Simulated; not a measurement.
## Run report: SrFeO3, density-of-states calculation (part 2 of 2)

The same run, continued: SrFeO3 (10 atoms in the cell); DFT with PBE, PAW plane waves, Ueff = 1.65 eV on Fe d, spin-polarised; cutoff 420 eV, 6×6×3 k-mesh, Fermi–Dirac smearing, collinear spins. The structure is a generated one, with these elements put on the sites of a known structure type; it need not be a known phase. It belongs to a series of runs on one base structure; here: another self-consistent electronic state.

Geometry of the input (Å; fractional positions):
```
3.8398  0.0000  0.0000
0.0000  3.8398  0.0000
0.0000  0.0000  7.6796
Fe 0.0000  0.0000  0.0000
Fe 0.0000  0.0000  0.5000
O  0.5000  0.0000  0.0000
O  0.5000  0.0000  0.5000
O  0.0000  0.5000  0.0000
O  0.0000  0.5000  0.5000
O  0.0000  0.0000  0.2500
O  0.0000  0.0000  0.7500
Sr 0.5000  0.5000  0.2500
Sr 0.5000  0.5000  0.7500
```

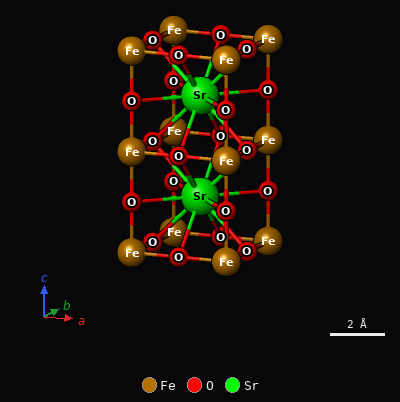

**Figure 1.** The structure as given in the input (ball-and-stick view of the cell of the calculation, seen slightly off an axis).

**Log, continued**
```
SCF iter   1: F=—  HF=-19456.431134 eV  |F-HF|=—  |Δ(HF+E_count)|=         —  Δρ=7.91e-3 (↑7.91e-3 ↓7.90e-3)  dr2=1.26e-2  dr2_m=2.36e-2  M=-0.001 μB ∫|m|=7.446 μB  β_m=1.00  ethr=1.92e-5  ⟨swp⟩=2.8  Hψ=14373  notcnv=0  defer=2
preconditioner: auto → Kerker (q_TF=auto, 2.616 Å⁻¹)  [metal: Δε(μ)=0.222 eV  Ē_g=13.123 eV  σ=0.100 eV  W_gap=0.45  n_scr=38 (ndim 8)  ℏωp=28.8 eV  f_vac=0.001  D(μ)=1.55/eV (n_scr^D=2)]
spin=Collinear: Kerker preconditioning applied to the charge; magnetization (m = ρ↑ − ρ↓) channel mixes plain (no charge-response kernel on spin).
SCF iter   2: F=—  HF=-19456.642820 eV  |F-HF|=—  |Δ(HF+E_count)|=   2.12e-1  Δρ=4.47e-3 (↑4.46e-3 ↓4.47e-3)  dr2=5.76e-3  dr2_m=1.49e-4  M=0.000 μB ∫|m|=7.445 μB  β_m=1.00  ethr=1.43e-5  ⟨swp⟩=2.0  Hψ=4296  notcnv=0  defer=3
SCF iter   3: F=—  HF=-19456.686018 eV  |F-HF|=—  |Δ(HF+E_count)|=   4.32e-2  Δρ=1.26e-3 (↑1.25e-3 ↓1.26e-3)  dr2=5.68e-4  dr2_m=5.42e-5  M=-0.000 μB ∫|m|=7.450 μB  β_m=1.00  ethr=6.55e-6  ⟨swp⟩=2.0  Hψ=3589  notcnv=0  defer=3
SCF iter   4: F=—  HF=-19456.690447 eV  |F-HF|=—  |Δ(HF+E_count)|=   4.43e-3  Δρ=1.90e-4 (↑1.90e-4 ↓1.81e-4)  dr2=4.55e-5  dr2_m=2.65e-6  M=0.000 μB ∫|m|=7.451 μB  β_m=1.00  ethr=6.45e-7  ⟨swp⟩=2.1  Hψ=3514  notcnv=0  defer=3
SCF iter   5: F=—  HF=-19456.690565 eV  |F-HF|=—  |Δ(HF+E_count)|=   1.18e-4  Δρ=1.28e-4 (↑1.14e-4 ↓1.28e-4)  dr2=1.84e-5  dr2_m=3.42e-6  M=-0.000 μB ∫|m|=7.452 μB  β_m=0.30  ethr=5.18e-8  ⟨swp⟩=2.4  Hψ=4001  notcnv=0  defer=3
Mixer restart at iter 5: flushing history
spin-set hold released at iteration 5 (site moments contracting): the magnetisation degrees of freedom join the quasi-Newton model from the next iteration; the mixer history was flushed
SCF iter   6: F=—  HF=-19456.690605 eV  |F-HF|=—  |Δ(HF+E_count)|=   4.00e-5  Δρ=1.18e-4 (↑1.18e-4 ↓1.09e-4)  dr2=1.28e-5  dr2_m=6.01e-6  M=0.000 μB ∫|m|=7.453 μB  β_m=0.54  ethr=2.09e-8  ⟨swp⟩=1.5  Hψ=2398  notcnv=0  defer=3
SCF iter   7: F=—  HF=-19456.690671 eV  |F-HF|=—  |Δ(HF+E_count)|=   6.57e-5  Δρ=1.91e-4 (↑1.02e-4 ↓1.91e-4)  dr2=8.32e-5  dr2_m=4.63e-6  M=-0.001 μB ∫|m|=7.456 μB  β_m=0.52  ethr=1.46e-8  ⟨swp⟩=2.0  Hψ=4065  notcnv=0  defer=3
SCF iter   8: F=—  HF=-19456.690665 eV  |F-HF|=—  |Δ(HF+E_count)|=   5.41e-6  Δρ=9.32e-5 (↑9.32e-5 ↓3.07e-5)  dr2=7.70e-6  dr2_m=3.02e-6  M=0.000 μB ∫|m|=7.457 μB  β_m=0.61  ethr=1.46e-8  ⟨swp⟩=2.0  Hψ=4050  notcnv=0  defer=3
SCF iter   9: F=—  HF=-19456.690666 eV  |F-HF|=—  |Δ(HF+E_count)|=   1.11e-6  Δρ=2.72e-5 (↑2.72e-5 ↓2.03e-5)  dr2=1.11e-6  dr2_m=3.78e-7  M=0.000 μB ∫|m|=7.457 μB  β_m=0.62  ethr=8.75e-9  ⟨swp⟩=1.5  Hψ=2414  notcnv=0  defer=3
SCF iter  10: F=—  HF=-19456.690666 eV  |F-HF|=—  |Δ(HF+E_count)|=   8.51e-8  Δρ=1.49e-5 (↑1.37e-5 ↓1.49e-5)  dr2=6.87e-7  dr2_m=1.10e-8  M=0.000 μB ∫|m|=7.457 μB  β_m=0.51  ethr=1.26e-9  ⟨swp⟩=2.0  Hψ=3167  notcnv=0  defer=3
SCF iter  11: F=-19456.690666 eV  HF=-19456.690666 eV  |F-HF|=2.87e-8  |Δ(HF+E_count)|=   6.18e-8  Δρ=4.60e-6 (↑4.35e-6 ↓4.60e-6)  dr2=8.30e-8  dr2_m=2.46e-9  M=0.000 μB ∫|m|=7.457 μB  ethr=1.14e-10  ⟨swp⟩=8.1  Hψ=14678  notcnv=0
SCF 1 converged in 11 iterations: F = -19456.690666 eV  dr2 = 8.30e-8
  greatest PAW one-centre occupation: 1.001 electrons in one spin orbital (limit 2), on the Fe atom at site 1 (counted from 0), in its partial waves of l = 1
SCF converged after 11 iterations
Magnetization: 0.0000 μB (44.0000 up, 44.0000 down)
Absolute magnetization: 7.4697 μB (∫|ρ↑−ρ↓|, with the PAW one-centre terms)
Spin contamination: 3.8300 ħ² per cell (⟨S²⟩ above its minimum at these occupations)
Per-site moments (μB) at R_I (Å): [(3.041304818284616, 0.79195936153125), (-3.0413070594101415, 0.7919593615312499), (0.1259878125559227, 0.7919593625625), (-0.12598596700143386, 0.7919593625625), (0.12598781255592278, 0.7919593625625), (-0.12598596700143394, 0.7919593625625), (2.139256239493878e-6, 0.79195936153125), (2.1392562400165926e-6, 0.7919593615312499), (4.162913619014838e-8, 1.119999670655035), (4.162913630705897e-8, 1.1199996706550348)]
Free energy (F): -19456.690666 eV
Harris-Foulkes:  -19456.690666 eV  (|F-HF|=2.87e-8)
Internal energy: -19456.637675 eV  (E = F + TS)
E sigma→0 (E₀):  -19456.664171 eV
Entropy (-TS):   -0.052991 eV (-5.299 meV/atom)
Fermi energy:    10.882693 eV
--- Per-component energies (eV) ---
  E_band       = -725.011391
  E_kinetic    = 2226.751222
  E_local      = -8718.358997  (includes V_loc(G=0)·N_el)
  E_nonlocal   = 1128.385085
  E_hartree    = 3356.414158
  E_xc         = -1026.084087
  E_vxc        = -1194.014404  (∫ρ·V_xc dr)
  E_hubbard    = 2.175946  (on-site DFT+U / exact-exchange correction)
  E_vhub       = -5.552910  (the Hubbard potential's part of the band-sum identity)
  E_paw        = -9061.060998  (= ΣΔE_a)
  E_vpaw       = -875.058526  (= ΣTr[D̂ρ^β])
  E_aug_tail   = 0.017640  (compensation charges beyond the density's cutoff)
  E_ewald      = -7364.877644
  E_smearing   = -0.052991  (= −TS)
  E_closure    = 0.000000  (closes the sum)
  Σ components = -19456.690666   (vs F -19456.690666, Δ=0.00e0)
--- Forces (eV/Å), atoms counted from 1 ---
  atom   1  Fe    -0.00000000     0.00000000     0.00000000
  atom   2  Fe    -0.00000000    -0.00000000     0.00000000
  atom   3  O      0.00000000    -0.00000000     0.00000000
  atom   4  O     -0.00000000     0.00000000     0.00000000
  atom   5  O      0.00000000     0.00000000     0.00000000
  atom   6  O      0.00000000    -0.00000000     0.00000000
  atom   7  O      0.00000000     0.00000000     0.00002239
  atom   8  O      0.00000000     0.00000000    -0.00002239
  atom   9  Sr     0.00000000     0.00000000    -0.00004944
  atom  10  Sr     0.00000000     0.00000000     0.00004944
  max |Σ_I F_I| component: 2.06e-29 eV/Å
--- Stress (GPa, compression-positive) ---
        3.879277       0.000000       0.000000
        0.000000       3.879277       0.000000
        0.000000       0.000000       3.031867
  P = ⅓ Tr σ = 3.5968 GPa (35.968 kbar)
--- Band table (eV; the first three rows and the last of 40) ---
  k-point 0 ↑: bands = ["-79.8058", "-75.8782", "-45.7907", "-45.7907", "-45.7456", "-41.9603", "-41.9603", "-41.9304", "-22.0149", "-21.9841", "-7.8184", "-7.6382", "-6.4321", "-6.3455", "-6.2267", "-5.9885", "-4.0297", "-4.0297", "-4.0260", "-3.9595", "-3.9595", "-3.4597", "4.4669", "5.6112", "5.6112", "5.9839", "6.3968", "6.3968", "6.4230", "6.5497", "6.5497", "7.8013", "7.8209", "8.3178", "8.6745", "8.6745", "9.1051", "9.1051", "9.1948", "9.2000", "9.3761", "9.3761", "9.8522", "9.8570", "9.8570", "10.6746", "11.6645", "11.7358", "11.7358", "12.8651", "16.0734", "16.0778", "17.0790", "18.0381", "18.2542", "18.7587", "18.7697", "18.7697"]
  k-point 1 ↑: bands = ["-79.8058", "-75.8782", "-45.7907", "-45.7907", "-45.7456", "-41.9603", "-41.9603", "-41.9303", "-22.0072", "-21.9918", "-7.7996", "-7.6119", "-6.4427", "-6.3446", "-6.3169", "-5.9896", "-4.0124", "-4.0124", "-3.9773", "-3.9773", "-3.8566", "-3.5763", "4.7556", "5.6073", "5.6073", "5.9553", "5.9839", "6.3982", "6.3982", "6.5986", "6.5986", "7.8203", "8.0613", "8.4341", "8.4341", "8.4800", "8.7197", "8.9871", "9.3095", "9.3095", "9.4036", "9.4036", "9.8354", "9.8354", "10.2799", "10.6745", "11.6653", "11.7059", "11.7059", "12.7962", "16.5397", "16.5589", "17.5334", "17.6140", "17.7275", "18.7704", "18.8561", "19.1336"]
  k-point 2 ↑: bands = ["-79.8058", "-75.8782", "-45.7911", "-45.7907", "-45.7456", "-41.9610", "-41.9603", "-41.9303", "-22.0072", "-21.9776", "-7.7514", "-7.5584", "-6.5286", "-6.3973", "-6.2379", "-6.0448", "-4.0123", "-4.0087", "-3.9416", "-3.8927", "-3.8607", "-3.5311", "4.4398", "5.2799", "5.5183", "5.5814", "5.6974", "6.2362", "6.4511", "6.4910", "6.7368", "7.5967", "8.0896", "8.3121", "8.5792", "8.8624", "8.8717", "8.9040", "8.9194", "9.1382", "9.1895", "9.4575", "9.7005", "9.8561", "10.2248", "11.2473", "11.7229", "11.8559", "12.1049", "13.3269", "16.5379", "16.5603", "17.7253", "18.2555", "18.7070", "18.7950", "19.1234", "19.1354"]
  k-point 19 ↓: bands = ["-79.8058", "-75.8782", "-45.7921", "-45.7921", "-45.7453", "-41.9627", "-41.9627", "-41.9299", "-21.9525", "-21.9407", "-6.7111", "-6.7056", "-6.7056", "-6.5022", "-6.4137", "-6.4137", "-4.2282", "-4.1605", "-4.1605", "-4.0025", "-3.8432", "-3.8432", "3.8944", "3.9389", "4.3399", "4.4814", "4.9389", "4.9389", "5.1244", "5.7810", "6.2578", "6.5081", "6.9990", "6.9990", "8.9870", "9.0453", "9.0453", "9.4311", "9.4311", "10.0035", "10.0035", "10.1376", "10.5137", "11.4523", "12.4330", "12.4379", "12.4379", "13.2601", "14.1756", "15.4628", "17.9246", "18.1832", "18.1832", "18.4429", "19.2722", "19.4277", "19.4277", "20.0294"]
Occupation matrices written to [file]
--- Löwdin populations: 10 sites ---
  site symbol       q [e]    m [muB]
     0     Fe     14.6269     3.1353
     1     Fe     14.6269    -3.1353
     2      O      6.9122     0.2031
     3      O      6.9122    -0.2030
     4      O      6.9122     0.2031
     5      O      6.9122    -0.2030
     6      O      6.9012     0.0000
     7      O      6.9012     0.0000
     8     Sr      8.2903     0.0000
     9     Sr      8.2903     0.0000
  spilling = 0.008119 (of n_electrons = 88.000000)
--- Bader charges: 10 sites ---
  site symbol  charge [e]  shift [e]    m [muB]
     0     Fe      1.7925     0.0039     3.2725
     1     Fe      1.7925     0.0039    -3.2725
     2      O     -1.1326     0.0013     0.1623
     3      O     -1.1326     0.0013    -0.1623
     4      O     -1.1326     0.0013     0.1623
     5      O     -1.1326     0.0013    -0.1623
     6      O     -1.1225     0.0013     0.0000
     7      O     -1.1225     0.0013     0.0000
     8     Sr      1.5953     0.0000     0.0000
     9     Sr      1.5953     0.0000     0.0000
  estimated error of the sums over rays = 5.0e-4 e
```

**Key numbers**

| quantity | value |
| --- | --- |
| outcome | converged |
| space group (tolerance 0.01 Å) | Pm-3m (221) |
| electrons treated | 88 |
| free energy | −19456.6907 eV |
| Fermi energy | 10.883 eV |
| net moment of the cell | 0.00 μB |
| integrated absolute moment | 7.47 μB |
| pressure | 3.60 GPa |
| electronic character | metal |
| largest force (length of the vector) | under 0.001 eV/Å |
| hardware | 2 threads of an Arm (aarch64) CPU, shared host |
| wall time | 42 s (CPU time 88 s) |
| peak memory | 0.65 GiB |

This electronic state lies 11 meV per atom above the lowest one found.
